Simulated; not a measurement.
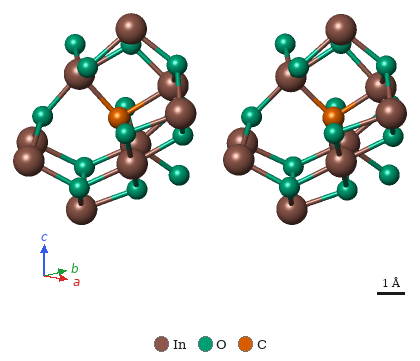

Two geometries of a defect cell of composition In₃₂O₄₇C (cell charge +1), drawn at one scale. One is the start of a relaxation, the other its converged end. Style: ball-and-stick. Shown: the atoms within 4.2 Å of the atom that moves most (axes of the cell of the calculation (origin shifted)), from a free direction.

Theory: DFT, PBEsol, PAW, plane waves. (plane-wave cutoff 420 eV; k-point mesh 1 × 1 × 1; mesh shifted by (0.25, 0.25, 0.25); collinear spin; atoms relaxed in a fixed cell; force threshold 0.03 eV/Å; at most 80 steps)

Question: Which of the two is the end point?

Answer: The left one is the relaxed one. The energy falls by 1.130 eV per cell of the calculation in 4 geometry steps. Largest force component: 1.8 eV/Å at the start, 0.026 eV/Å at the end. The atom that moves furthest is the C atom (0.16 Å along [−1 −1 0]). By element the largest moves are C 0.16 Å, In 0.14 Å, O 0.07 Å. The cell stays as it was. Among the contacts that change: C–In 2.140 → 2.385 Å, C–In 2.158 → 2.333 Å, C–In 2.188 → 2.297 Å, In–O 2.242 → 2.137 Å. Bond angles that change, for instance: O–In–C 100.5° → 93.7°, In–C–In 122.1° → 127.5°, O–In–O 97.7° → 103.0°.

Limits of the set-up: the cell is charged, on a uniform background, and energies carry no finite-size correction.

Run time: the PBEsol relaxation behind this (80 atoms in its input) took 10 s of wall time on one NVIDIA GB300 GPU, with 8 threads of Arm Neoverse V2. Command: `dft run in.yaml --threads 8 --pin off --max-ram 118750MiB --runs-dir r --events-out ev --progress --plain --backend cuda --devices 0,`. The host was shared, and the program was a development build.
